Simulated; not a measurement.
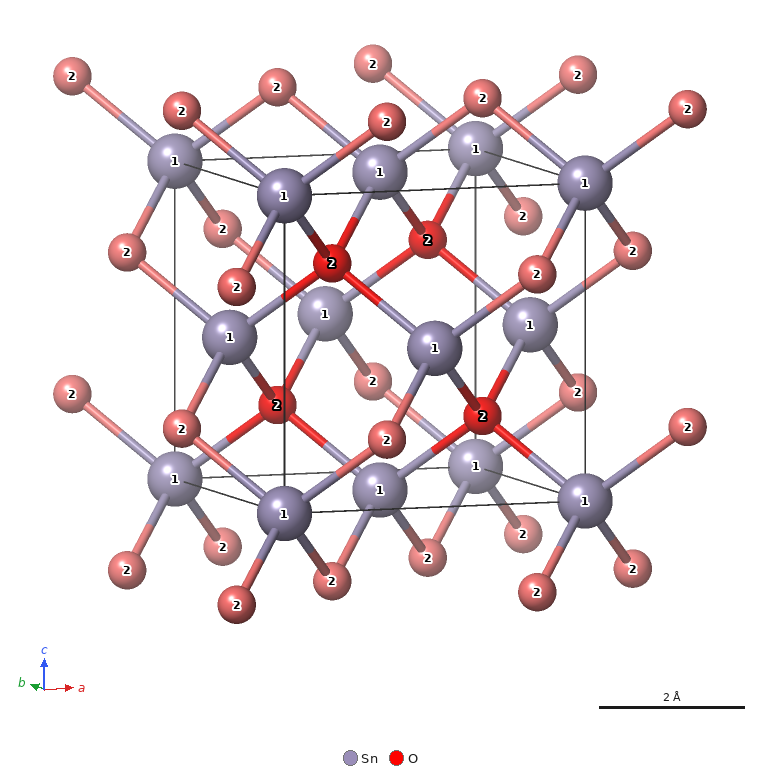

**Figure 1.** The input geometry (ball-and-stick view of the cell 4 times as large as that of the calculation, set on its symmetry axes, seen slightly off an axis; neighbours outside the cell are drawn fainter; atoms are numbered from 1 in the order of the input). Near neighbours in the crystal (not all of them lie inside the picture): Sn has 4 O at 1.92 Å; O has 4 Sn at 1.92 Å.

**Run report: SnO, geometry relaxation (part 1 of 3)**

System: SnO (F-43m, 2 atoms in the cell).
Method: DFT, PBE, plane waves, PAW, no spin polarisation.

The structure was built on a prototype by a generator. Figures and captions count atoms from 1; the log counts them from 0 in places.

Output:
```
Engine: dft, aarch64-unknown-linux-gnu
Pseudopotentials: kind: paw
Pseudopotential: Sn, paw, valence charge 14, recommended cutoff 420 eV (normal), Sn.paw
Pseudopotential: O, paw, valence charge 6, recommended cutoff 420 eV (normal), O.paw
Functional definition: PBE
  parameter kappa = 0.804
  parameter beta = 0.06672455060314922
  exchange = pbe_x(kappa = kappa, mu = beta*pi^2/3)
  correlation = pbe_c(beta = beta)
Crystal: 2 atoms, lattice volume = 21.685 Å³
Basis set: ecut = 420 eV, 411 PW (Γ), exchange–correlation on 48×48×48 points (8 copies of the dense FFT grid, shifted against one another)
Bands: 14, of which v1, the nominal top of the filled ones, is band 10 counted from 1 (9 counted from 0)
Symmetry: 24 space group operations
Space group: F-43m (ITA 216), of the structure as read, at distance tolerance 2.8e-5 Å
k-points: 47 of 1000 (time reversal used)
Non-local potential: Sn, projectors of the file, l = 0: 2, l = 1: 2, l = 2: 2, l = 3: 2
Non-local potential: O, projectors of the file, l = 0: 2, l = 1: 2, l = 2: 1
PAW form: soft (Blöchl's): semilocal exchange-correlation on the pseudo side does not see the compensation charge
PAW one-centre angular grid: Sn, 590 points (default); XC on 64 Gauss nodes
PAW one-centre angular grid: O, 110 points (default); XC on 64 Gauss nodes
Initial density: superposition of atomic densities (neutral atoms: chi_scale 0, normalization atom), corrected by the library's trained network
Initial wavefunctions: pseudopotential atomic-orbital guess
Functional: x = pbe(κ = 0.804, μ = 0.2195149727645171), c = pbe(β = 0.06672455060314922)
SCF iter   1: F=—  HF=-6586.071494 eV  |F-HF|=—  |Δ(HF+E_count)|=         —  Δρ=1.33e-2  dr2=4.41e-2  ethr=1.77e-3  ⟨swp⟩=6.0  Hψ=3674  notcnv=0
preconditioner: auto → none  [insulator: Δε(μ)=0.565 eV  Ē_g=23.272 eV  σ=0.020 eV  W_gap=1.00  n_scr=8 (ndim 8)  ℏωp=35.7 eV  f_vac=0.000  D(μ)=0.00/eV (n_scr^D=0)  ε∞_Penn≈3.3]
SCF iter   2: F=—  HF=-6586.062443 eV  |F-HF|=—  |Δ(HF+E_count)|=   9.05e-3  Δρ=5.11e-3  dr2=6.48e-3  ethr=2.20e-4  ⟨swp⟩=2.0  Hψ=1222  notcnv=0
SCF iter   3: F=—  HF=-6586.061238 eV  |F-HF|=—  |Δ(HF+E_count)|=   1.21e-3  Δρ=5.04e-4  dr2=2.41e-5  ethr=3.24e-5  ⟨swp⟩=2.1  Hψ=969  notcnv=0
SCF iter   4: F=—  HF=-6586.061150 eV  |F-HF|=—  |Δ(HF+E_count)|=   8.75e-5  Δρ=1.00e-4  dr2=1.14e-6  ethr=1.21e-7  ⟨swp⟩=2.9  Hψ=1115  notcnv=0
SCF iter   5: F=—  HF=-6586.061151 eV  |F-HF|=—  |Δ(HF+E_count)|=   4.93e-7  Δρ=2.71e-5  dr2=1.36e-7  ethr=5.69e-9  ⟨swp⟩=2.0  Hψ=1084  notcnv=0
SCF iter   6: F=-6586.061151 eV  HF=-6586.061151 eV  |F-HF|=1.62e-10  |Δ(HF+E_count)|=   9.06e-8  Δρ=2.69e-6  dr2=7.74e-10  ethr=5.00e-10  ⟨swp⟩=8.2  Hψ=3812  notcnv=0
SCF 1 converged in 6 iterations: F = -6586.061151 eV  dr2 = 7.74e-10
  greatest PAW one-centre occupation: 0.994 electrons in one spin orbital (limit 2), on the Sn atom at site 0 (counted from 0), in its partial waves of l = 2
relax step   1: F+E_penalty+E_count = -6586.06115076 eV  Δ(F+E_penalty+E_count) = +0.000e0 eV  max|allowed force component| = 4.718e-16 eV/Å  Δτ_max = 0.0000 Å  P = +139.969 GPa  Ω = 21.685 Å³  (6 SCF iters, dr2 threshold 1.00e-7 eV, accepted)
Crystal: 2 atoms, lattice volume = 25.014 Å³
Basis set: ecut = 420 eV, 531 PW (Γ), exchange–correlation on 48×48×48 points (8 copies of the dense FFT grid, shifted against one another)
Initial density: handed on by an earlier stage of this run
Initial wavefunctions: those handed on with the density
iter 1 solved again at ethr=1.10e-3 eV; its pass at ethr=3.10e-3 eV (dr2=2.20e-1 eV) is discarded
SCF iter   1: F=—  HF=-6588.275866 eV  |F-HF|=—  |Δ(HF+E_count)|=         —  Δρ=3.52e-2  dr2=2.20e-1  ethr=1.10e-3  ⟨swp⟩=1.0  Hψ=4697  notcnv=0
preconditioner: auto → none  [insulator: Δε(μ)=0.517 eV  Ē_g=22.009 eV  σ=0.020 eV  W_gap=1.00  n_scr=8 (ndim 8)  ℏωp=33.2 eV  f_vac=0.000  D(μ)=0.00/eV (n_scr^D=0)  ε∞_Penn≈3.3]
SCF iter   2: F=—  HF=-6588.226759 eV  |F-HF|=—  |Δ(HF+E_count)|=   4.91e-2  Δρ=1.20e-2  dr2=2.85e-2  ethr=1.10e-3  ⟨swp⟩=2.2  Hψ=913  notcnv=0
SCF iter   3: F=—  HF=-6588.221792 eV  |F-HF|=—  |Δ(HF+E_count)|=   4.97e-3  Δρ=1.63e-3  dr2=2.43e-4  ethr=1.42e-4  ⟨swp⟩=2.0  Hψ=1021  notcnv=0
SCF iter   4: F=—  HF=-6588.221897 eV  |F-HF|=—  |Δ(HF+E_count)|=   1.05e-4  Δρ=2.83e-4  dr2=1.70e-5  ethr=1.22e-6  ⟨swp⟩=2.7  Hψ=1185  notcnv=0
SCF iter   5: F=—  HF=-6588.221868 eV  |F-HF|=—  |Δ(HF+E_count)|=   2.87e-5  Δρ=3.10e-5  dr2=1.59e-7  ethr=8.49e-8  ⟨swp⟩=2.0  Hψ=1125  notcnv=0
SCF iter   6: F=-6588.221868 eV  HF=-6588.221868 eV  |F-HF|=4.24e-10  |Δ(HF+E_count)|=   2.48e-8  Δρ=5.00e-6  dr2=2.88e-9  ethr=7.94e-10  ⟨swp⟩=6.0  Hψ=3715  notcnv=0
SCF 2 converged in 6 iterations: F = -6588.221868 eV  dr2 = 2.88e-9
  greatest PAW one-centre occupation: 0.993 electrons in one spin orbital (limit 2), on the Sn atom at site 0 (counted from 0), in its partial waves of l = 2
relax step   2: F+E_penalty+E_count = -6588.22186820 eV  Δ(F+E_penalty+E_count) = -2.161e0 eV  max|allowed force component| = 2.313e-16 eV/Å  Δτ_max = 0.0000 Å  P = +76.051 GPa  Ω = 25.014 Å³  energy of the carried Pulay correction = -1.592e-2 eV  (6 SCF iters, dr2 threshold 2.00e-7 eV, accepted)
Crystal: 2 atoms, lattice volume = 28.667 Å³
Basis set: ecut = 420 eV, 537 PW (Γ), exchange–correlation on 48×48×48 points (8 copies of the dense FFT grid, shifted against one another)
iter 1 solved again at ethr=6.11e-4 eV; its pass at ethr=3.10e-3 eV (dr2=1.22e-1 eV) is discarded
SCF iter   1: F=—  HF=-6589.489231 eV  |F-HF|=—  |Δ(HF+E_count)|=         —  Δρ=2.49e-2  dr2=1.23e-1  ethr=6.11e-4  ⟨swp⟩=1.0  Hψ=5016  notcnv=0
preconditioner: auto → none  [insulator: Δε(μ)=0.103 eV  Ē_g=20.998 eV  σ=0.020 eV  W_gap=0.86  n_scr=8 (ndim 8)  ℏωp=31.0 eV  f_vac=0.003  D(μ)=0.32/eV (n_scr^D=0)  ε∞_Penn≈3.2]
SCF iter   2: F=—  HF=-6589.464933 eV  |F-HF|=—  |Δ(HF+E_count)|=   2.43e-2  Δρ=9.14e-3  dr2=1.79e-2  ethr=6.11e-4  ⟨swp⟩=2.2  Hψ=873  notcnv=0
SCF iter   3: F=—  HF=-6589.462982 eV  |F-HF|=—  |Δ(HF+E_count)|=   1.95e-3  Δρ=1.25e-3  dr2=1.89e-4  ethr=8.93e-5  ⟨swp⟩=2.0  Hψ=1016  notcnv=0
SCF iter   4: F=—  HF=-6589.463041 eV  |F-HF|=—  |Δ(HF+E_count)|=   5.89e-5  Δρ=3.14e-4  dr2=2.15e-5  ethr=9.46e-7  ⟨swp⟩=2.8  Hψ=1106  notcnv=0
SCF iter   5: F=—  HF=-6589.463033 eV  |F-HF|=—  |Δ(HF+E_count)|=   8.28e-6  Δρ=7.01e-5  dr2=1.00e-6  ethr=1.08e-7  ⟨swp⟩=2.3  Hψ=1149  notcnv=0
SCF iter   6: F=-6589.463032 eV  HF=-6589.463032 eV  |F-HF|=2.26e-9  |Δ(HF+E_count)|=   2.26e-7  Δρ=8.61e-6  dr2=9.81e-9  ethr=1.00e-9  ⟨swp⟩=8.7  Hψ=4130  notcnv=0
SCF 3 converged in 6 iterations: F = -6589.463032 eV  dr2 = 9.81e-9
relax step   3: F+E_penalty+E_count = -6589.46303244 eV  Δ(F+E_penalty+E_count) = -1.241e0 eV  max|allowed force component| = 4.441e-16 eV/Å  Δτ_max = 0.0000 Å  P = +38.294 GPa  Ω = 28.667 Å³  energy of the carried Pulay correction = -3.098e-2 eV  (6 SCF iters, dr2 threshold 2.00e-7 eV, accepted)
Crystal: 2 atoms, lattice volume = 32.766 Å³
Basis set: ecut = 420 eV, 645 PW (Γ), exchange–correlation on 48×48×48 points (8 copies of the dense FFT grid, shifted against one another)
iter 1 solved again at ethr=3.10e-4 eV; its pass at ethr=3.10e-3 eV (dr2=6.20e-2 eV) is discarded
SCF iter   1: F=—  HF=-6590.086102 eV  |F-HF|=—  |Δ(HF+E_count)|=         —  Δρ=1.75e-2  dr2=6.24e-2  ethr=3.10e-4  ⟨swp⟩=1.0  Hψ=5036  notcnv=0
preconditioner: auto → none  [insulator: Δε(μ)=0.078 eV  Ē_g=20.116 eV  σ=0.020 eV  W_gap=0.56  n_scr=14 (ndim 8)  ℏωp=29.0 eV  f_vac=0.014  D(μ)=0.66/eV (n_scr^D=0)  ε∞_Penn≈3.1]
SCF iter   2: F=—  HF=-6590.084182 eV  |F-HF|=—  |Δ(HF+E_count)|=   1.92e-3  Δρ=1.13e-2  dr2=4.68e-2  ethr=3.10e-4  ⟨swp⟩=2.0  Hψ=1080  notcnv=0
SCF iter   3: F=—  HF=-6590.075996 eV  |F-HF|=—  |Δ(HF+E_count)|=   8.19e-3  Δρ=5.34e-3  dr2=6.17e-3  ethr=2.34e-4  ⟨swp⟩=2.0  Hψ=1024  notcnv=0
SCF iter   4: F=—  HF=-6590.075404 eV  |F-HF|=—  |Δ(HF+E_count)|=   5.92e-4  Δρ=1.45e-3  dr2=4.73e-4  ethr=3.09e-5  ⟨swp⟩=2.3  Hψ=1102  notcnv=0
SCF iter   5: F=—  HF=-6590.075397 eV  |F-HF|=—  |Δ(HF+E_count)|=   6.44e-6  Δρ=2.04e-4  dr2=1.18e-5  ethr=2.36e-6  ⟨swp⟩=2.3  Hψ=873  notcnv=0
SCF iter   6: F=—  HF=-6590.075400 eV  |F-HF|=—  |Δ(HF+E_count)|=   3.01e-6  Δρ=2.11e-5  dr2=1.05e-7  ethr=1.00e-9  ⟨swp⟩=7.0  Hψ=4348  notcnv=0
SCF iter   7: F=-6590.075400 eV  HF=-6590.075400 eV  |F-HF|=7.23e-10  |Δ(HF+E_count)|=   9.58e-9  Δρ=2.63e-6  dr2=1.10e-9  ethr=5.25e-10  ⟨swp⟩=5.8  Hψ=3687  notcnv=0
SCF 4 converged in 7 iterations: F = -6590.075400 eV  dr2 = 1.10e-9
relax step   4: F+E_penalty+E_count = -6590.07540008 eV  Δ(F+E_penalty+E_count) = -6.124e-1 eV  max|allowed force component| = 6.939e-17 eV/Å  Δτ_max = 0.0000 Å  P = +12.295 GPa  Ω = 32.766 Å³  energy of the carried Pulay correction = -4.553e-2 eV  (7 SCF iters, dr2 threshold 2.00e-7 eV, accepted)
Crystal: 2 atoms, lattice volume = 35.138 Å³
Basis set: ecut = 420 eV, 701 PW (Γ), exchange–correlation on 48×48×48 points (8 copies of the dense FFT grid, shifted against one another)
iter 1 solved again at ethr=5.79e-5 eV; its pass at ethr=3.10e-3 eV (dr2=1.16e-2 eV) is discarded
SCF iter   1: F=—  HF=-6590.161624 eV  |F-HF|=—  |Δ(HF+E_count)|=         —  Δρ=7.80e-3  dr2=1.15e-2  ethr=5.79e-5  ⟨swp⟩=1.0  Hψ=4612  notcnv=0
preconditioner: auto → none  [insulator: Δε(μ)=0.061 eV  Ē_g=19.699 eV  σ=0.020 eV  W_gap=0.54  n_scr=14 (ndim 8)  ℏωp=28.0 eV  f_vac=0.016  D(μ)=0.46/eV (n_scr^D=0)  ε∞_Penn≈3.0]
SCF iter   2: F=—  HF=-6590.161631 eV  |F-HF|=—  |Δ(HF+E_count)|=   7.37e-6  Δρ=5.29e-3  dr2=1.14e-2  ethr=5.73e-5  ⟨swp⟩=2.2  Hψ=1090  notcnv=0
SCF iter   3: F=—  HF=-6590.159607 eV  |F-HF|=—  |Δ(HF+E_count)|=   2.02e-3  Δρ=2.27e-3  dr2=9.34e-4  ethr=5.68e-5  ⟨swp⟩=2.0  Hψ=964  notcnv=0
SCF iter   4: F=—  HF=-6590.159560 eV  |F-HF|=—  |Δ(HF+E_count)|=   4.66e-5  Δρ=3.96e-4  dr2=3.11e-5  ethr=4.67e-6  ⟨swp⟩=2.0  Hψ=853  notcnv=0
SCF iter   5: F=—  HF=-6590.159583 eV  |F-HF|=—  |Δ(HF+E_count)|=   2.24e-5  Δρ=5.58e-5  dr2=6.68e-7  ethr=1.55e-7  ⟨swp⟩=2.0  Hψ=877  notcnv=0
SCF iter   6: F=-6590.159583 eV  HF=-6590.159583 eV  |F-HF|=1.47e-9  |Δ(HF+E_count)|=   5.78e-7  Δρ=3.05e-6  dr2=3.16e-9  ethr=1.00e-9  ⟨swp⟩=8.4  Hψ=3777  notcnv=0
SCF 5 converged in 6 iterations: F = -6590.159583 eV  dr2 = 3.16e-9
relax step   5: F+E_penalty+E_count = -6590.15958341 eV  Δ(F+E_penalty+E_count) = -8.418e-2 eV  max|allowed force component| = 1.665e-16 eV/Å  Δτ_max = 0.0000 Å  P = +0.427 GPa  Ω = 35.138 Å³  energy of the carried Pulay correction = -5.302e-2 eV  (6 SCF iters, dr2 threshold 2.00e-7 eV, accepted)
Crystal: 2 atoms, lattice volume = 35.229 Å³
iter 1 solved again at ethr=5.66e-8 eV; its pass at ethr=3.10e-3 eV (dr2=1.13e-5 eV) is discarded
SCF iter   1: F=—  HF=-6590.159416 eV  |F-HF|=—  |Δ(HF+E_count)|=         —  Δρ=2.77e-4  dr2=1.34e-5  ethr=5.66e-8  ⟨swp⟩=2.0  Hψ=4293  notcnv=0
preconditioner: auto → none  [insulator: Δε(μ)=0.070 eV  Ē_g=19.701 eV  σ=0.020 eV  W_gap=0.59  n_scr=14 (ndim 8)  ℏωp=28.0 eV  f_vac=0.013  D(μ)=0.41/eV (n_scr^D=0)  ε∞_Penn≈3.0]
SCF iter   2: F=—  HF=-6590.159431 eV  |F-HF|=—  |Δ(HF+E_count)|=   1.54e-5  Δρ=1.74e-4  dr2=1.24e-5  ethr=5.66e-8  ⟨swp⟩=2.0  Hψ=894  notcnv=0
SCF iter   3: F=—  HF=-6590.159429 eV  |F-HF|=—  |Δ(HF+E_count)|=   2.08e-6  Δρ=8.58e-5  dr2=1.31e-6  ethr=5.66e-8  ⟨swp⟩=2.0  Hψ=792  notcnv=0
SCF iter   4: F=-6590.159429 eV  HF=-6590.159429 eV  |F-HF|=4.62e-9  |Δ(HF+E_count)|=   8.39e-8  Δρ=1.98e-5  dr2=6.83e-8  ethr=1.00e-9  ⟨swp⟩=6.7  Hψ=3840  notcnv=0
SCF 6 converged in 4 iterations: F = -6590.159429 eV  dr2 = 6.83e-8
relax step   6: F+E_penalty+E_count = -6590.15942911 eV  Δ(F+E_penalty+E_count) = +1.543e-4 eV  max|allowed force component| = 7.216e-16 eV/Å  Δτ_max = 0.0000 Å  P = +0.004 GPa  Ω = 35.229 Å³  energy of the carried Pulay correction = -5.330e-2 eV  (4 SCF iters, dr2 threshold 2.00e-7 eV, accepted)
Basis set: ecut = 420 eV, 701 PW (Γ), exchange–correlation on 50×50×50 points (8 copies of the dense FFT grid, shifted against one another)
Initial wavefunctions: pseudopotential atomic-orbital guess (no wavefunctions were taken with the density)
iter 1 solved again at ethr=1.01e-4 eV; its pass at ethr=3.10e-3 eV (dr2=2.01e-2 eV) is discarded
SCF iter   1: F=—  HF=-6590.586088 eV  |F-HF|=—  |Δ(HF+E_count)|=         —  Δρ=1.34e-2  dr2=1.95e-2  ethr=1.01e-4  ⟨swp⟩=2.0  Hψ=4743  notcnv=0
preconditioner: auto → none  [insulator: Δε(μ)=0.077 eV  Ē_g=19.696 eV  σ=0.020 eV  W_gap=0.62  n_scr=14 (ndim 8)  ℏωp=28.0 eV  f_vac=0.014  D(μ)=0.39/eV (n_scr^D=0)  ε∞_Penn≈3.0]
SCF iter   2: F=—  HF=-6590.590701 eV  |F-HF|=—  |Δ(HF+E_count)|=   4.61e-3  Δρ=8.94e-3  dr2=2.71e-2  ethr=9.77e-5  ⟨swp⟩=2.7  Hψ=1117  notcnv=0
SCF iter   3: F=—  HF=-6590.586332 eV  |F-HF|=—  |Δ(HF+E_count)|=   4.37e-3  Δρ=4.43e-3  dr2=1.20e-3  ethr=9.77e-5  ⟨swp⟩=2.0  Hψ=995  notcnv=0
SCF iter   4: F=—  HF=-6590.587410 eV  |F-HF|=—  |Δ(HF+E_count)|=   1.08e-3  Δρ=6.90e-4  dr2=2.49e-5  ethr=6.02e-6  ⟨swp⟩=2.0  Hψ=1137  notcnv=0
SCF iter   5: F=—  HF=-6590.587483 eV  |F-HF|=—  |Δ(HF+E_count)|=   7.30e-5  Δρ=1.17e-4  dr2=1.35e-6  ethr=1.25e-7  ⟨swp⟩=2.0  Hψ=894  notcnv=0
SCF iter   6: F=—  HF=-6590.587485 eV  |F-HF|=—  |Δ(HF+E_count)|=   1.99e-6  Δρ=8.21e-6  dr2=9.72e-9  ethr=6.73e-9  ⟨swp⟩=2.0  Hψ=894  notcnv=0
SCF iter   7: F=—  HF=-6590.587485 eV  |F-HF|=—  |Δ(HF+E_count)|=   1.44e-8  Δρ=5.89e-7  dr2=8.64e-11  ethr=4.86e-11  ⟨swp⟩=2.2  Hψ=1144  notcnv=0
SCF iter   8: F=-6590.587485 eV  HF=-6590.587485 eV  |F-HF|=0.00e0  |Δ(HF+E_count)|=  4.37e-11  Δρ=3.99e-8  dr2=4.53e-13  ethr=1.00e-12  ⟨swp⟩=6.0  Hψ=2860  notcnv=0
the search or the solves at the SCF's close seem to have found levels that the self-consistency loop had missed (the run counts 1). By its estimate they hold under 1e-12 electrons; where the run keeps them, the occupations were computed again with them
SCF 7 converged in 8 iterations: F = -6590.587485 eV  dr2 = 4.53e-13
  greatest PAW one-centre occupation: 0.992 electrons in one spin orbital (limit 2), on the Sn atom at site 0 (counted from 0), in its partial waves of l = 2
```

Cost: the PBE relaxation behind this (2 atoms in its input) needed 29 s (wall time) on 2 threads of Arm Neoverse N1, with a peak memory of 0.35 GiB. The command was `dft run input.yaml --threads 2 --pin off --max-ram 2211MiB --backend cpu --events-out ev --progress --plain --runs-dir out`. The host was shared, so the time is rough. The program was a development build.
